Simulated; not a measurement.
Input

```
crystal:
  lattice:
    - [6.5456024066, 0.0, 0.0]
    - [0.0, 6.5456024066, 0.0]
    - [0.0, 0.0, 6.5456024066]
  atoms:
    - { symbol: Mg, position: [0.0, 0.0, 0.0] }
    - { symbol: Te, position: [0.2472043424, 0.2472043424, 0.2472043424] }
    - { symbol: Hg, position: [0.5, 0.5, 0.0] }
    - { symbol: Te, position: [0.7527956576, 0.7527956576, 0.2472043424] }
    - { symbol: Hg, position: [0.5, 0.0, 0.5] }
    - { symbol: Te, position: [0.7527956576, 0.2472043424, 0.7527956576] }
    - { symbol: Hg, position: [0.0, 0.5, 0.5] }
    - { symbol: Te, position: [0.2472043424, 0.7527956576, 0.7527956576] }
kpoints:
  mp_grid: { grid: [4, 4, 4] }
  band_path:
    path:
      - [[0.0, 0.0, 0.0], [-9.967311425063e-52, 0.5, 7.8462217468e-35], [0.5, 0.5, 2.727817336494e-35], [0.0, 0.0, 0.0], [0.5, 0.5, 0.5], [-9.967311425063e-52, 0.5, 7.8462217468e-35]]
      - [[0.5, 0.5, 0.5], [0.5, 0.5, 2.727817336494e-35]]
    npoints: 10
hamiltonian:
  xc: pbe
scf:
  occupations: { method: fermi_dirac, width: 0.02 }
  n_extra_bands: 6
output:
  forces: true
  stress: true
  eigenvalues: true
  write_density: true
  write_potential: true
  elf: true
  volumetric_format: npy
```

Run with:

```sh
dft run input.yaml --threads 2 --pin off --max-ram 18432MiB --backend cpu --events-out ev --progress --plain --runs-dir out
```

Below, planes, directions and counts refer to the conventional cell (a = 6.55 Å, b = 6.55 Å, c = 6.55 Å, α = 90.00°, β = 90.00°, γ = 90.00°).

Space group P-43m; started from the ordered alloy on zincblende lattice prototype, which need not be the ambient phase.

These are results of DFT, PBE, plane waves, PAW, not measurements.

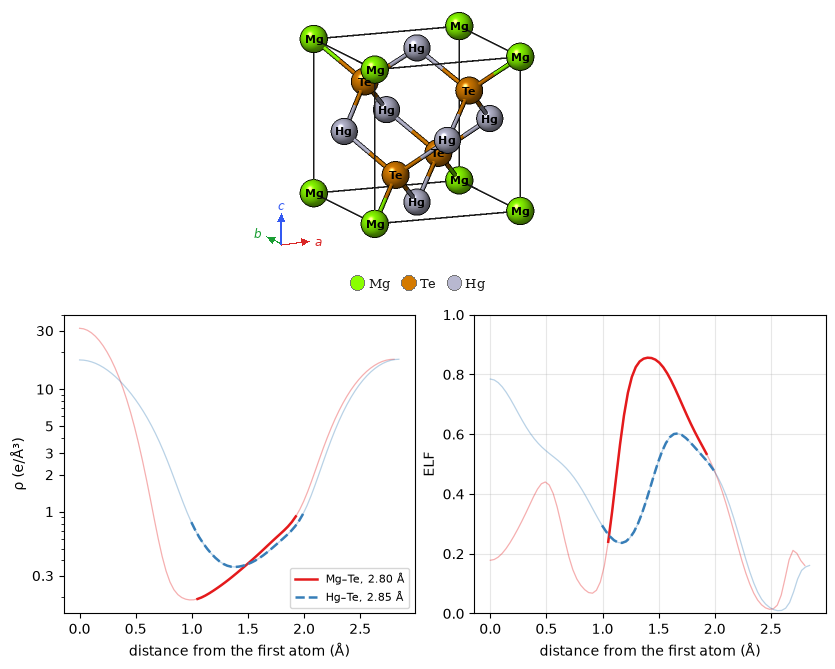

MgHg3Te4. Valence electron density and electron localisation function along straight lines between neighbouring atoms. Thin, pale parts lie inside the atomic spheres. The structure is drawn too.

Core electrons are frozen (PAW), and the valence fields are smoothed inside the atomic spheres.

### What can be read from the curves?

Mg–Te (2.80 Å): ρ is about 0.32 e/Å³ halfway; the ELF peaks at about 0.85 in the valence shell of Te, 1.4 Å from its nucleus, and is about 0.85 at the midpoint.
Hg–Te (2.85 Å): ρ is about 0.36 e/Å³ halfway; the ELF is about 0.40 at the midpoint and 0.25 at its lowest between the atoms.

Run time: the PBE band structure behind this (8 atoms in its input) took 27 s of wall time on 2 threads of AMD EPYC 7R13 (Zen 3), with a peak memory of 1.2 GiB. The host was shared with other jobs. The program was a development build.
